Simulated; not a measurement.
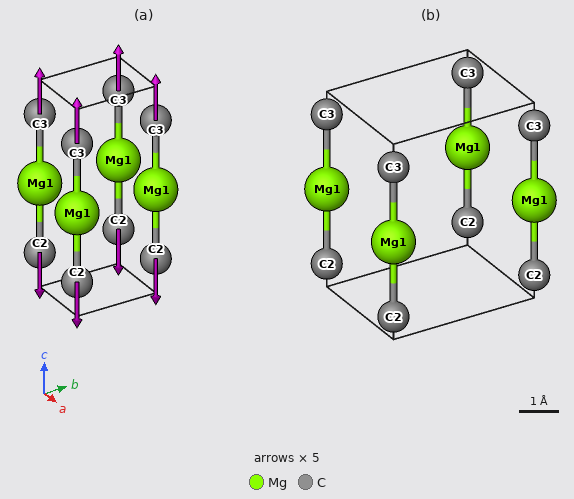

The structure of crystalline MgC$_{2}$ (a generated structure, set up in P6/mmm) (coarse preliminary run) before (left) and after (right) a relaxation, at one scale. The purple arrows give the displacements (the part carried along by the change of the cell is left out), magnified 5 times.

Style: ball-and-stick. Shown: the cell of the calculation, slightly off an axis.

Theory: DFT PBE, scalar-relativistic, plane waves, PAW.

The input:
```yaml
crystal:
  lattice:
    - [3.08644909, 0.0, 0.0]
    - [-1.54322455, 2.67294332, 0.0]
    - [0.0, 0.0, 5.5852701]
  atoms:
    - { symbol: Mg, position: [0.0, 0.0, 0.5] }
    - { symbol: C, position: [0.0, 0.0, 0.1655322] }
    - { symbol: C, position: [0.0, 0.0, 0.8344678] }
basis:
  ecutwfc: 420
kpoints:
  mp_grid: { grid: [6, 6, 4] }
hamiltonian:
  xc: pbe
scf:
  occupations: { method: gaussian, width: 0.1 }
  lower_state_search: "off"
output:
  forces: true
  stress: true
  eigenvalues: true
relax:
  adjacent_minimum: "off"
  f_tol: 0.04
  max_steps: 70
  cell: { stress_tol: 0.4 }
```

Run as
```bash
dft run input.yaml --threads 1 --pin off --max-ram 2048MiB --backend cpu --events-out ev --progress --plain --runs-dir out
```

> What changed between the two?

Over 21 accepted moves (26 points after the start) the energy falls by 6.074 eV per cell of the calculation. The largest force component goes from 8.2 to 0.012 eV/Å. The pressure goes from −3.50 to 0.15 GPa. The line search rejected the trial step at point 2 of the run, counted from 0. The SCF was repeated 4 times at an unchanged geometry on a basis and grid sized afresh for the cell, which shifted the energy by 0.268 eV per cell of the calculation at most. The largest moves relative to the cell, 0.25 Å, are those of C2 and C3. C3 goes along +c. Mg stays in place. Cell: a = b 3.086 → 5.520 Å (+78.8 %), c 5.585 → 5.272 Å (−5.6 %). Volume +201.9 %. Near-neighbour distances that change, for instance: C2–C3 1.849 → 1.240 Å, Mg1–C2 1.868 → 2.016 Å. New near contacts form: C2–C3 (1.85 → 1.24 Å). The space group stays P6/mmm (No. 191). The run took 39 s on 1 thread of Arm Neoverse V1, with other jobs on the host, peak memory 0.34 GiB.
